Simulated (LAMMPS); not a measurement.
Cd₃HgTe₄: geometry relaxation

System: Cd₃HgTe₄ (I-42m, 8 atoms in the cell).
Method: classical potential CdTeZnSeHgS0.sw (style sw) (LAMMPS 22 Jul 2025 update 4).

The structure was built on a prototype by a generator; it need not be a known phase. The geometry comes from this level: r2SCAN.

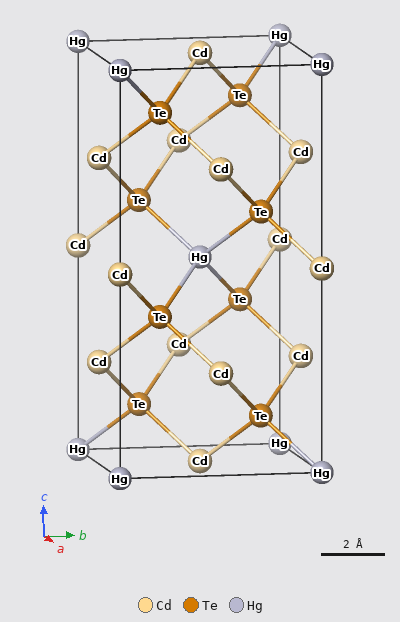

Figure 1. The input geometry (ball-and-stick view of the cell 2 times as large as that of the calculation, set on its symmetry axes, seen slightly off an axis). Near neighbours in the crystal (not all of them lie inside the picture): Cd has 4 Te at 2.84 Å; Te has 3 Cd at 2.84 Å and 1 Hg at 2.85 Å; Hg has 4 Te at 2.85 Å.

**Input**
```
units metal
boundary p p p
atom_style atomic
read_data data.lmp
pair_style sw
pair_coeff * * CdTeZnSeHgS0.sw Cd Te Hg
thermo_style custom step pe press pxx pyy pzz pyz pxz pxy vol fmax
thermo_modify format float %.8f
dump 1 all custom 10 dump.lmp id type x y z fx fy fz
dump_modify 1 sort id format float %.8f
thermo 10
fix 1 all box/relax tri 0.0 vmax 0.001
min_style cg
minimize 0.0 1.0e-6 400 4000
minimize 0.0 1.0e-6 400 4000
unfix 1
undump 1
write_dump all custom end.lmp id type x y z modify sort id format float %.8f
run 0
```

**File data.lmp**
```
crystal

8 atoms
3 atom types

0.0 8.03645112 xlo xhi
0.0 7.57651950 ylo yhi
0.0 4.63945624 zlo zhi
2.67971992 -5.35808552 -3.78825975 xy xz yz

Masses

1 112.4140
2 127.6000
3 200.5920

Atoms

1 1 4.01822556 -0.00000000 2.31972812
2 2 2.67917487 4.72799251 0.00000000
3 1 5.35808552 3.78825975 0.00000000
4 2 6.70120083 4.73786566 2.31386037
5 1 1.33985996 3.78825975 2.31972812
6 2 5.35076554 0.94931517 0.00000000
7 3 8.03645112 -0.00000000 0.00000000
8 2 1.34311531 0.94960591 2.32559587
```

Run as:
```bash
lmp -in in.lmp -log none -nocite
```

**The program's output**
```
using 1 OpenMP thread(s) per MPI task
Reading data file ...
  triclinic box = (0 0 0) to (8.0364511 7.5765195 4.6394562) with tilt (2.6797199 -5.3580855 -3.7882597)
WARNING: Triclinic box skew is large. LAMMPS will run inefficiently. (src/src/domain.cpp:221)
  1 by 1 by 1 MPI processor grid
  reading atoms ...
  8 atoms
  read_data CPU = 0.000 seconds
Neighbor list info ...
  max neighbors/atom: 2000, page size: 100000
  master list distance cutoff = 6.6320004
  ghost atom cutoff = 6.6320004
  binsize = 3.3160002, bins = 5 4 2
  1 neighbor lists, perpetual/occasional/extra = 1 0 0
  (1) pair sw, perpetual
      attributes: full, newton on
      pair build: full/bin/atomonly
      stencil: full/bin/3d
      bin: standard
Setting up cg style minimization ...
  Unit style    : metal
  Current step  : 0
WARNING: Energy due to 6 extra global DOFs will be included in minimizer energies
 (src/src/min.cpp:222)
Per MPI rank memory allocation (min/avg/max) = 4.213 | 4.213 | 4.213 Mbytes
   Step         PotEng         Press           Pxx            Pyy            Pzz            Pyz            Pxz            Pxy           Volume          Fmax
         0  -16.11560441 -16130.81320094 -16141.94496713 -16130.81136559 -16119.68327009 -0.00000202 -0.00000286 -15.73825076 282.48873617 0.09239585
        10  -16.16796504 -4503.07301524 -4241.25906276 -4509.36347169 -4758.59651127 1708.86189090 2052.84395652 -683.43437890 274.24604515 0.12680282
        20  -16.17557826 -108.19064607 -279.27202537 -118.28322018 72.98330735 629.53348628 802.79147384 173.83533598 271.35429299 0.03863134
        27  -16.17589598 12.37917904 11.07994735 12.24174966 13.81584009 -22.03279910 -35.74096678 17.17987768 271.27372531 0.00466580
Loop time of 0.00203708 on 1 procs for 27 steps with 8 atoms

14.3% CPU use with 1 MPI tasks x 1 OpenMP threads

Minimization stats:
  Stopping criterion = linesearch alpha is zero
  Energy initial, next-to-last, final =
      -16.115604405328  -16.1758959830856  -16.1758959830856
  Force two-norm initial, final = 4.9296292 0.015361062
  Force max component initial, final = 2.846077 0.010624184
  Final line search alpha, max atom move = 2.7367071e-05 2.907528e-07
  Iterations, force evaluations = 27 58

MPI task timing breakdown:
Section |  min time  |  avg time  |  max time  |%varavg| %total
---------------------------------------------------------------
Pair    | 0.0015439  | 0.0015439  | 0.0015439  |   0.0 | 75.79
Neigh   | 0          | 0          | 0          |   0.0 |  0.00
Comm    | 6.6469e-05 | 6.6469e-05 | 6.6469e-05 |   0.0 |  3.26
Output  | 6.4934e-05 | 6.4934e-05 | 6.4934e-05 |   0.0 |  3.19
Modify  | 0          | 0          | 0          |   0.0 |  0.00
Other   |            | 0.0003617  |            |       | 17.76

Nlocal:              8 ave           8 max           8 min
Histogram: 1 0 0 0 0 0 0 0 0 0
Nghost:            317 ave         317 max         317 min
Histogram: 1 0 0 0 0 0 0 0 0 0
Neighs:              0 ave           0 max           0 min
Histogram: 1 0 0 0 0 0 0 0 0 0
FullNghs:          272 ave         272 max         272 min
Histogram: 1 0 0 0 0 0 0 0 0 0

Total # of neighbors = 272
Ave neighs/atom = 34
Neighbor list builds = 0
Dangerous builds = 0
Setting up cg style minimization ...
  Unit style    : metal
  Current step  : 27
WARNING: Energy due to 6 extra global DOFs will be included in minimizer energies
 (src/src/min.cpp:222)
Per MPI rank memory allocation (min/avg/max) = 5.464 | 5.464 | 5.464 Mbytes
   Step         PotEng         Press           Pxx            Pyy            Pzz            Pyz            Pxz            Pxy           Volume          Fmax
        27  -16.17589598 12.37917901 11.07994884 12.24175090 13.81583730 -22.03280367 -35.74096832 17.17988204 271.27372531 0.00466580
        30  -16.17589883 7.18213588 7.69798730 7.26008872 6.58833161 -6.98963308 -20.36044836 -34.00508021 271.27663153 0.00069745
        32  -16.17589910 -1.66590350 -8.43067259 -1.65934021 5.09230231 8.79803473 11.32633113 -23.27875690 271.28227558 0.00064686
Loop time of 0.00100793 on 1 procs for 5 steps with 8 atoms

14.3% CPU use with 1 MPI tasks x 1 OpenMP threads

Minimization stats:
  Stopping criterion = linesearch alpha is zero
  Energy initial, next-to-last, final =
      -16.175895983087  -16.1758991046766  -16.1758991046766
  Force two-norm initial, final = 0.015208497 0.0062663018
  Force max component initial, final = 0.010480965 0.0041805265
  Final line search alpha, max atom move = 0.00027797144 1.162067e-06
  Iterations, force evaluations = 5 27

MPI task timing breakdown:
Section |  min time  |  avg time  |  max time  |%varavg| %total
---------------------------------------------------------------
Pair    | 0.00075634 | 0.00075634 | 0.00075634 |   0.0 | 75.04
Neigh   | 0          | 0          | 0          |   0.0 |  0.00
Comm    | 3.2043e-05 | 3.2043e-05 | 3.2043e-05 |   0.0 |  3.18
Output  | 3.5862e-05 | 3.5862e-05 | 3.5862e-05 |   0.0 |  3.56
Modify  | 0          | 0          | 0          |   0.0 |  0.00
Other   |            | 0.0001837  |            |       | 18.22

Nlocal:              8 ave           8 max           8 min
Histogram: 1 0 0 0 0 0 0 0 0 0
Nghost:            317 ave         317 max         317 min
Histogram: 1 0 0 0 0 0 0 0 0 0
Neighs:              0 ave           0 max           0 min
Histogram: 1 0 0 0 0 0 0 0 0 0
FullNghs:          272 ave         272 max         272 min
Histogram: 1 0 0 0 0 0 0 0 0 0

Total # of neighbors = 272
Ave neighs/atom = 34
Neighbor list builds = 0
Dangerous builds = 0
WARNING: No fixes with time integration, atoms won't move
Setting up Verlet run ...
  Unit style    : metal
  Current step  : 32
  Time step     : 0.001
Per MPI rank memory allocation (min/avg/max) = 3.088 | 3.088 | 3.088 Mbytes
   Step         PotEng         Press           Pxx            Pyy            Pzz            Pyz            Pxz            Pxy           Volume          Fmax
        32  -16.17589910 -1.66590352 -8.43067326 -1.65934162 5.09230431 8.79803647 11.32632805 -23.27876033 271.28227558 0.00064686
Loop time of 1.363e-06 on 1 procs for 0 steps with 8 atoms

0.0% CPU use with 1 MPI tasks x 1 OpenMP threads

MPI task timing breakdown:
Section |  min time  |  avg time  |  max time  |%varavg| %total
---------------------------------------------------------------
Pair    | 0          | 0          | 0          |   0.0 |  0.00
Neigh   | 0          | 0          | 0          |   0.0 |  0.00
Comm    | 0          | 0          | 0          |   0.0 |  0.00
Output  | 0          | 0          | 0          |   0.0 |  0.00
Modify  | 0          | 0          | 0          |   0.0 |  0.00
Other   |            | 1.363e-06  |            |       |100.00

Nlocal:              8 ave           8 max           8 min
Histogram: 1 0 0 0 0 0 0 0 0 0
Nghost:            317 ave         317 max         317 min
Histogram: 1 0 0 0 0 0 0 0 0 0
Neighs:              0 ave           0 max           0 min
Histogram: 1 0 0 0 0 0 0 0 0 0
FullNghs:          272 ave         272 max         272 min
Histogram: 1 0 0 0 0 0 0 0 0 0

Total # of neighbors = 272
Ave neighs/atom = 34
Neighbor list builds = 0
Dangerous builds = 0
```

**Trajectory as extended XYZ (Å, eV, eV/Å), 6 frames, from step=0 to step=32**
```
8
Lattice="8.0365 0.0000 0.0000 2.6797 7.5765 0.0000 -5.3581 -3.7883 4.6395" Properties=species:S:1:pos:R:3:forces:R:3 step=0 energy=-16.11560 pressure_GPa=-1.61
Cd    4.0182    0.0000    2.3197    0.0000   0.0000   0.0000
Te    2.6792    4.7280    0.0000    0.0055   0.0924   0.0000
Cd    5.3581    3.7883    0.0000    0.0000   0.0000   0.0000
Te    6.7012    4.7379    2.3139   -0.0472  -0.0334   0.0723
Cd    1.3399    3.7883    2.3197    0.0000   0.0000   0.0000
Te    5.3508    0.9493    0.0000    0.0889  -0.0256   0.0000
Hg    0.0000    0.0000    0.0000    0.0000   0.0000   0.0000
Te    1.3431    0.9496    2.3256   -0.0472  -0.0334  -0.0723
8
Lattice="7.9590 0.0000 0.0000 2.6762 7.5021 0.0000 -5.3368 -3.7730 4.5931" Properties=species:S:1:pos:R:3:forces:R:3 step=10 energy=-16.16797 pressure_GPa=-0.45
Cd    4.0087    0.0262    2.3195    0.0122   0.0005  -0.0534
Te    2.7060    4.7193    0.0234   -0.0080   0.0950   0.0548
Cd    5.3564    3.7883    0.0230    0.0124   0.0001  -0.0529
Te    6.6794    4.7174    2.3146   -0.0596  -0.0326   0.1268
Cd    1.3673    3.7772    2.3195    0.0124  -0.0006  -0.0533
Te    5.3412    0.9771    0.0234    0.0791  -0.0279   0.0536
Hg    0.0388    0.0372    0.0230    0.0122   0.0000  -0.0527
Te    1.3618    0.9663    2.3253   -0.0606  -0.0345  -0.0229
8
Lattice="7.9297 0.0000 0.0000 2.6397 7.4757 0.0000 -5.2925 -3.7454 4.5775" Properties=species:S:1:pos:R:3:forces:R:3 step=20 energy=-16.17558 pressure_GPa=-0.01
Cd    4.0144    0.0467    2.3196   -0.0062  -0.0001  -0.0201
Te    2.6943    4.7248    0.0311    0.0044   0.0219   0.0205
Cd    5.3382    3.7883    0.0309   -0.0062  -0.0002  -0.0200
Te    6.6542    4.7183    2.3215   -0.0027  -0.0060   0.0386
Cd    1.3694    3.7845    2.3196   -0.0061  -0.0002  -0.0201
Te    5.3413    0.9842    0.0311    0.0260  -0.0087   0.0201
Hg    0.0535    0.0504    0.0308   -0.0062  -0.0002  -0.0201
Te    1.3694    0.9804    2.3182   -0.0031  -0.0066   0.0010
8
Lattice="7.9281 0.0000 0.0000 2.6421 7.4749 0.0000 -5.2849 -3.7374 4.5775" Properties=species:S:1:pos:R:3:forces:R:3 step=27 energy=-16.17590 pressure_GPa=0.00
Cd    4.0183    0.0508    2.3197   -0.0004   0.0000   0.0012
Te    2.6965    4.7269    0.0310   -0.0019   0.0025  -0.0012
Cd    5.3393    3.7883    0.0309   -0.0004   0.0000   0.0011
Te    6.6587    4.7212    2.3233    0.0008   0.0002   0.0022
Cd    1.3754    3.7883    2.3197   -0.0004   0.0000   0.0012
Te    5.3435    0.9837    0.0310    0.0020  -0.0030  -0.0012
Hg    0.0542    0.0508    0.0308   -0.0005   0.0000   0.0015
Te    1.3735    0.9838    2.3162    0.0008   0.0003  -0.0047
8
Lattice="7.9287 0.0000 0.0000 2.6443 7.4749 0.0000 -5.2862 -3.7375 4.5772" Properties=species:S:1:pos:R:3:forces:R:3 step=30 energy=-16.17590 pressure_GPa=0.00
Cd    4.0184    0.0508    2.3197    0.0005   0.0000   0.0003
Te    2.6973    4.7273    0.0311   -0.0004  -0.0002  -0.0004
Cd    0.0542    0.0508    4.6084    0.0005   0.0000   0.0003
Te    6.6603    4.7212    2.3237   -0.0006  -0.0001  -0.0005
Cd    1.3762    3.7882    2.3197    0.0005   0.0000   0.0003
Te    5.3441    0.9833    0.0311   -0.0007   0.0002  -0.0004
Hg    5.3407    3.7882    4.6083    0.0005   0.0000   0.0004
Te    1.3737    0.9838    2.3157   -0.0004   0.0001  -0.0001
8
Lattice="7.9288 0.0000 0.0000 2.6441 7.4750 0.0000 -5.2865 -3.7376 4.5772" Properties=species:S:1:pos:R:3:forces:R:3 step=32 energy=-16.17590 pressure_GPa=-0.00
Cd    4.0182    0.0508    2.3197    0.0002   0.0000  -0.0004
Te    2.6971    4.7273    0.0311   -0.0001  -0.0002   0.0003
Cd    0.0538    0.0507    4.6084    0.0002   0.0000  -0.0004
Te    6.6599    4.7212    2.3237   -0.0003  -0.0001   0.0003
Cd    1.3758    3.7882    2.3198    0.0002   0.0000  -0.0004
Te    5.3441    0.9833    0.0311   -0.0004   0.0002   0.0004
Hg    5.3402    3.7882    4.6083    0.0002   0.0000  -0.0004
Te    1.3734    0.9837    2.3157   -0.0001   0.0001   0.0006
```

**Summary**

```csv
quantity,value
outcome,converged
space group (tolerance 0.01 Å),I-42m (121)
potential energy,−16.1759 eV
pressure,0.00 GPa
final volume,271.28 Å³
final cell,"a = 7.929 Å, b = 7.929 Å, c = 7.929 Å, α = 131.82°, β = 131.82°, γ = 70.52°"
hardware,"1 thread of Arm Neoverse V1, 24 GiB of memory available, shared host"
peak memory,0.03 GiB
```

The LAMMPS run behind this (8 atoms in its input) took 0.11 s of wall time on one thread of Arm Neoverse V1. The machine was shared, so the time is rough.
